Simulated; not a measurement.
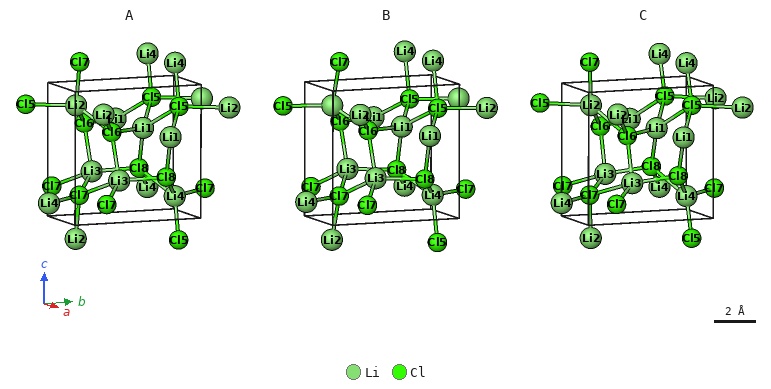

3 geometries from one relaxation of crystalline LiCl (a generated structure, set up in P1) (coarse preliminary run), in shuffled order. A ball-and-stick model of the cell of the calculation, seen slightly off an axis.

Level of theory: DFT PBE, scalar-relativistic, plane waves, PAW. (plane-wave cutoff 420 eV; k-point mesh 4 × 2 × 2; occupations gaussian; smearing width 0.1 eV; no spin polarisation; cell and atoms relaxed; force threshold 0.025 eV/Å; at most 60 steps)

> Put them in the order of the run, from the start to the converged end.

C, A, B. They are steps 0, 1, 3, at +0.549 eV per cell of the calculation, +0.165 eV per cell of the calculation relative to the last. The atom that moves furthest relative to the cell is Cl7 (0.31 Å roughly along [2 1 0]). By element the largest moves are Cl 0.31 Å, Li 0.24 Å. The drawn cell changes as follows: a 3.585 → 3.612 Å (+0.7 %), b 6.783 → 6.829 Å (+0.7 %), c 6.692 → 6.759 Å (+1.0 %), α 90.3° → 90.1°, γ 91.6° → 89.8°; the volume changes by +2.5 %. Some distances before and after: Li4–Cl5 2.158 → 2.420 Å, Li1–Cl6 2.173 → 2.434 Å, Li2–Cl6 2.632 → 2.420 Å, Li3–Cl7 2.618 → 2.419 Å. Among the angles between lasting bonds that change: Li2–Cl7–Li3 113.5° → 132.1°, Cl7–Li3–Cl8 115.1° → 97.1°, Li3–Cl7–Li4 158.5° → 140.8°. The space group, which depends on the tolerance, stays P1 (No. 1). After 2 accepted moves (3 points after the start) the energy has fallen by 0.549 eV per cell of the calculation. Largest force component: 1.2 eV/Å at the start, 0.016 eV/Å at the end. The pressure goes from 1.66 to −0.11 GPa. The SCF was repeated once at an unchanged geometry on a basis and grid sized afresh for the cell, which shifted the energy by 0.1 meV per cell of the calculation at most. Cost: 16 s on 1 thread of Arm Neoverse V2 (shared host), peak memory 0.34 GiB.
